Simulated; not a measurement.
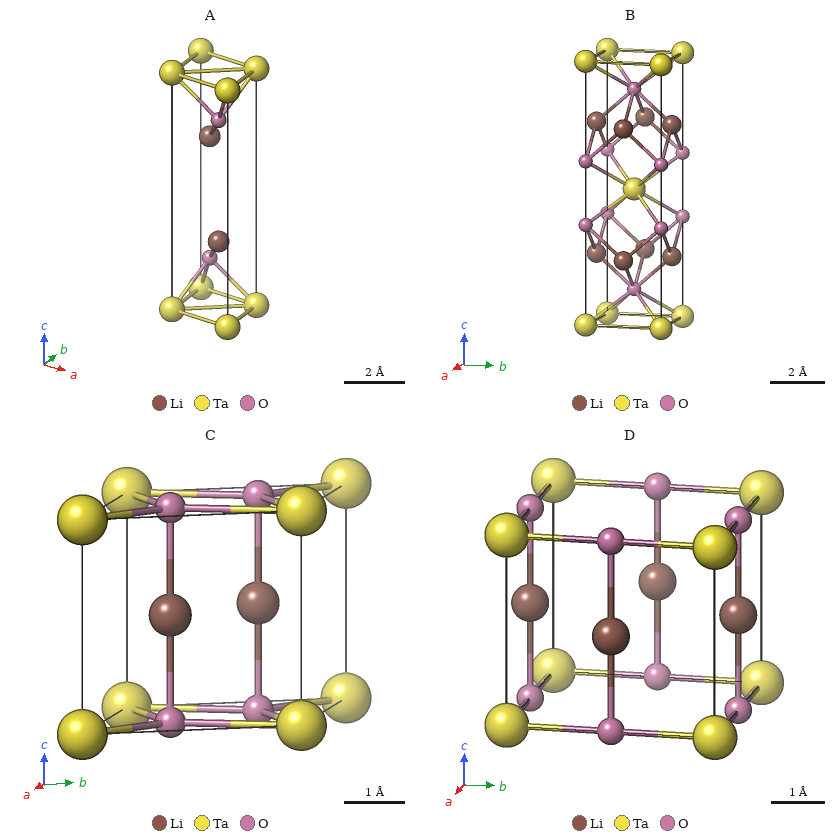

Four structures of Li$_{2}$TaO$_{2}$, each relaxed to rest (conventional cells in solid outline, small ones repeated, each panel with its own scale). Method: DFT PBE, scalar-relativistic, plane waves, PAW, without spin polarisation.

Give the type and space group of each panel.

Answer. A: CaAl₂Si₂ type, P-3m1; B: ThCr₂Si₂ type, I4/mmm; C: 5 atoms a cell on a primitive hexagonal lattice, P6/mmm; D: 5 atoms a cell on a primitive tetragonal lattice, P4/mmm.

Which of these is lowest in energy, and how far above it do the others lie?

Answer. A, then D (+120 meV/atom), C (+507 meV/atom) and B (+541 meV/atom), energies at zero smearing.

Collect the results in a table.

Answer.
| panel | structure | E − E(lowest) (meV/atom) | volume (Å³/atom) | gap (eV) |
| --- | --- | --- | --- | --- |
| A | P-3m1 | 0 | 11.7 | metal |
| D | P4/mmm | 120 | 12.6 | metal |
| C | P6/mmm | 507 | 9.7 | metal |
| B | I4/mmm | 541 | 8.7 | metal |

Some of these may be structure types tried for this composition rather than known phases, and the most stable form need not be among them. Gaps are taken on the k-mesh, the band path or extra points of each run.

Wall time of the runs with 5 atoms in the input: PBE cell relaxation (3 runs), 22 to 98 s each; PBE single point, 98 s. They ran on one thread of Arm Neoverse V2. The times give a sense of scale, and aren't a controlled comparison. The hosts were shared, and the program was a development build.
